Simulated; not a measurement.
System: LiTaO$_{2}$.

Input file:

```
crystal:
  lattice:
    - [1.4360874115, 0.8291254536, 5.424275815]
    - [-1.4360874115, 0.8291254536, 5.424275815]
    - [0.0, -3.3165018144, 10.8485516301]
  atoms:
    - { symbol: Li, position: [0.0, 0.0, 0.0] }
    - { symbol: Ta, position: [0.5, 0.5, 0.25], spin: 1.0 }
    - { symbol: O, position: [0.2533569384, 0.2533569384, 0.1266784692] }
    - { symbol: O, position: [0.7466430616, 0.7466430616, 0.3733215308] }
    - { symbol: Li, position: [0.0, 0.0, 0.5] }
    - { symbol: Ta, position: [0.5, 0.5, 0.75], spin: -1.0 }
    - { symbol: O, position: [0.2533569384, 0.2533569384, 0.6266784692] }
    - { symbol: O, position: [0.7466430616, 0.7466430616, 0.8733215308] }
basis:
  ecutwfc: 420
kpoints:
  mp_grid: { grid: [18, 18, 9] }
hamiltonian:
  xc: pbe
scf:
  occupations: { method: gaussian, width: 0.1 }
  lower_state_search: "off"
output:
  forces: true
  stress: true
  eigenvalues: true
  populations: true
  write_density: true
  write_potential: true
  elf: true
  volumetric_format: npy
magnetization:
  spin_polarized: true
```

Launched as:

```sh
dft run input.yaml --threads 1 --pin off --max-ram 2560MiB --backend cpu --events-out ev --progress --plain --runs-dir out
```

Space group R-3m (the run itself found C2/m); started from the layered alpha-NaFeO2 prototype, which need not be the ambient phase; the program warned that a starting moment wasn't kept; spin-polarised, but the moments vanished.

Theory: DFT PBE, scalar-relativistic, plane waves, PAW.

Q: What can the converged valence pseudo-density and electron localisation function tell about the bonding?

A: Li–O (2.11 Å): the density is about 0.25 e/Å³ at the midpoint; the ELF peaks at about 0.85 in the valence shell of O, 0.6 Å from its nucleus, and is about 0.45 at the midpoint.
Ta–O (2.18 Å): the density is about 0.54 e/Å³ at the midpoint; the ELF peaks at about 0.80 in the valence shell of O, 0.6 Å from its nucleus, and is about 0.15 at the midpoint; no shared electron pair shows on this line.

Q: Does the calculation make it a metal, or give it a gap?

A: It has no gap at the Fermi level in this calculation; for some compounds with open d or f shells that is a failure of the functional, or of the magnetic order tried, and not a property.

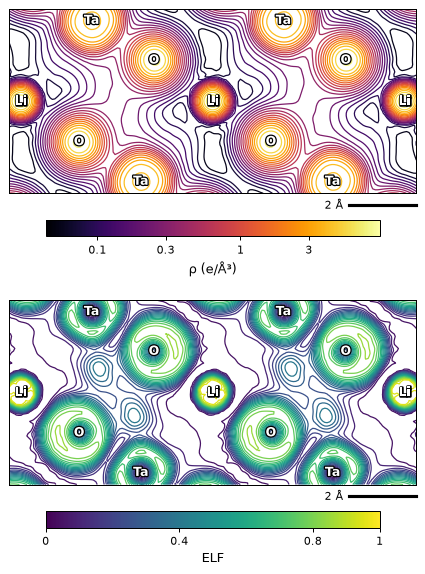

Computed valence pseudo-density and electron localisation function on the (11̄0) plane of the calculation cell, in this order. 

Core electrons are frozen (PAW), and the valence fields are smoothed inside the atomic spheres.

Timing: a run of the PBE single point behind this (8 atoms in its input) needed 4.2 min of wall time on one thread of Intel Xeon at 2.7 GHz, with a peak memory of 2.1 GiB. The host was shared, so the time is rough. The program was a development build.
